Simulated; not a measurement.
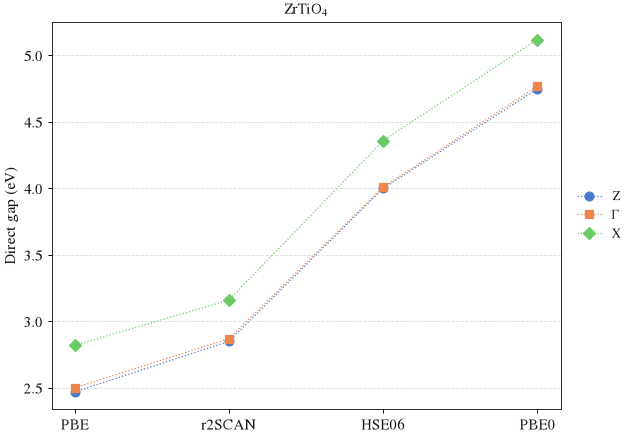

Direct gap at each named k point, by several methods on one cell of ZrTiO₄, space group P-4m2 (No. 115), 6 atoms in the cell, relaxed with r2SCAN; a = 3.490 Å, c = 5.208 Å (tetragonal axes). All runs are without spin-orbit coupling and carry no moments. The cell is at 5 GPa in PBE. The smallest gap is indirect or lies off these points.

Question: Does PBE0 open these direct gaps by one amount over PBE?

Answer: The shifts are +2.28 eV at Z, +2.27 eV at Γ and +2.30 eV at X, and at points that aren't plotted +2.36 eV (R), +2.38 eV (M) and +2.33 eV (A): over the named points that both runs hold, a spread of 0.11 eV on a mean of 2.32 eV, so one shift describes them well.

Question: How do the methods rank at Z?

Answer: From low to high: PBE 2.47, r2SCAN 2.85, HSE06 4.00, PBE0 4.75 eV.

| method | program | Z (eV) | Γ (eV) | X (eV) |
| --- | --- | --- | --- | --- |
| PBE | unnamed code | 2.47 | 2.50 | 2.82 |
| r2SCAN | unnamed code | 2.85 | 2.87 | 3.16 |
| HSE06 | unnamed code | 4.00 | 4.01 | 4.36 |
| PBE0 | unnamed code | 4.75 | 4.77 | 5.12 |

Settings. PBE: built-in PAW set, 8×8×6 k mesh, 420 eV cutoff, Fermi-Dirac smearing of 0.02 eV. r2SCAN: built-in PAW set, 8×8×6 k mesh, 500 eV cutoff, fixed occupations. HSE06: built-in PAW set, 4×4×4 k mesh, 420 eV cutoff, fixed occupations. PBE0: built-in PAW set, 4×4×4 k mesh, 420 eV cutoff, fixed occupations.

The cell was built by a generator and needn't be a form met in nature. r2SCAN, HSE06 and PBE0: the PAW data sets were made with another functional. LDA, GGA and most meta-GGA functionals understate gaps. HSE06 and PBE0: the k mesh is coarse, so the values aren't converged, least of all with exact exchange. Over all k points computed the smallest gap is 2.43 eV in PBE, 2.81 eV in r2SCAN, 3.95 eV in HSE06 and 4.70 eV in PBE0.

Wall-clock times with 6 atoms in the input: PBE band structure, 5.1 s; r2SCAN single point, 8.9 s; PBE0 single point, 45 s; HSE06 single point, 46 s. They ran on 4 threads of Arm Neoverse V2. Launch command: `dft run input.yaml --threads 4 --pin off --max-ram 6451MiB --backend cpu --events-out ev --progress --plain --runs-dir out`. The times give a sense of scale, and aren't a controlled comparison. The hosts were shared with other jobs. The program was a development build.
